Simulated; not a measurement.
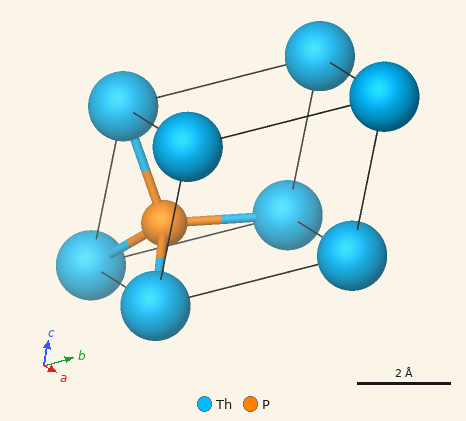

View slightly off an axis, drawn as a ball-and-stick model. Thin lines show the simulation cell, with boundary atoms drawn in all their periodic places.

Input used:
```yaml
crystal:
  lattice:
    - [0.0, 3.2188441688, 3.2188441688]
    - [3.2188441688, 0.0, 3.2188441688]
    - [3.2188441688, 3.2188441688, 0.0]
  atoms:
    - { symbol: Th, position: [0.0, 0.0, 0.0] }
    - { symbol: P, position: [0.25, 0.25, 0.25] }
basis:
  ecutwfc: 420
  ecutrho_ratio: 4
kpoints:
  mp_grid: { grid: [10, 10, 10] }
hamiltonian:
  xc: pbesol
scf:
  occupations: { method: gaussian, width: 0.05 }
output:
  forces: true
  stress: true
  eigenvalues: true
  populations: true
  hubbard: { sites: [{ species: Th, l: f }] }
```
Run as:
```sh
dft run input.yaml --threads 2 --pin off --max-ram 3072MiB --backend cpu --events-out ev --progress --plain --runs-dir out
```

All computed values are from DFT PBEsol, scalar-relativistic, plane waves, PAW. Settings: an energy cutoff of 420 eV, k-point mesh 10×10×10, Gaussian smearing of 0.05 eV, no spin polarisation.

What is the band gap, if any?

A metal: bands cross the Fermi level.

How far is the cell from zero pressure?

The computed pressure is -2.1 GPa (stretched: it would shrink).

The cell started as a structure type filled with these elements by a generator (whether the compound takes this form wasn't checked). Earlier steps of the study may have refined or changed the cell and positions. It went into a calculation with the program.

A run of the PBEsol single point behind this (2 atoms in its input) took 3.4 s of wall time on 2 threads of Arm Neoverse V1, with a peak memory of 0.38 GiB. The host was shared with other jobs. The program was a development build.
